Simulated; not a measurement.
System: hexagonal-diamond (lonsdaleite-type) Si, space group P6_3/mmc, 4 atoms in the cell, relaxed with r2SCAN; a = 3.832 Å, c = 6.341 Å (hexagonal axes). Starting point: PBE, built-in PAW set, no spin polarisation, no spin-orbit coupling, 6×6×2 k mesh, 420 eV cutoff, fixed occupations. Many-body step: G0W0 with empty bands 240, screening cutoff 120 eV and frequency treatment contour deformation.

In PBE the smallest gap over these k points is 0.42 eV, with direct gaps of 1.03 eV at Γ, 1.86 eV at M and 2.73 eV at A.

> What does G0W0 give?

Over the k points that were corrected, the smallest gap goes from 0.42 eV in PBE (Γ to M) to 0.87 eV in G0W0 (Γ to M), a change of +0.45 eV (+106 %). Counted from the valence top, the lowest empty level moves by +0.57 eV at Γ, +0.45 eV at M and +0.59 eV at A; over the 12 points that were corrected the shifts run from +0.40 to +0.59 eV: a spread of 0.19 eV on a mean of 0.50 eV, so one scissor shift doesn't describe this level. Only two empty levels a point were corrected, so a higher one could drop under them. Down to 3.6 eV under the top, the filled levels keep their depth under the top to within 0.08 eV.

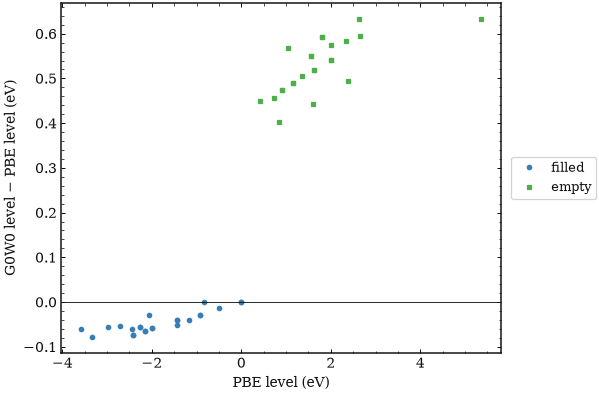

Change of each level from PBE to G0W0 against its PBE energy, both sets counted from their own valence top.

```csv
k point,PBE direct gap (eV),G0W0 direct gap (eV)
Γ,1.03,1.60
M,1.86,2.36
A,2.73,3.35
```

The k mesh is coarse (spacing up to 0.50 Å⁻¹), so the values aren't converged. The GW screening of so narrow a gap isn't settled on this k mesh. The cell was built by a generator and needn't be a form met in nature. Bands, cutoffs and mesh are finite, so these values aren't at the basis limit.

Time and hardware: the run behind this (4 atoms in its input) took 24 s of wall time on 2 threads of AMD EPYC 9R45 (Zen 5), with a peak memory of 0.59 GiB. Command: `dft run input.yaml --threads 2 --pin off --max-ram 2211MiB --backend cpu --events-out ev --progress --plain --runs-dir out`. The host was shared, so the time is rough. The program was a development build.
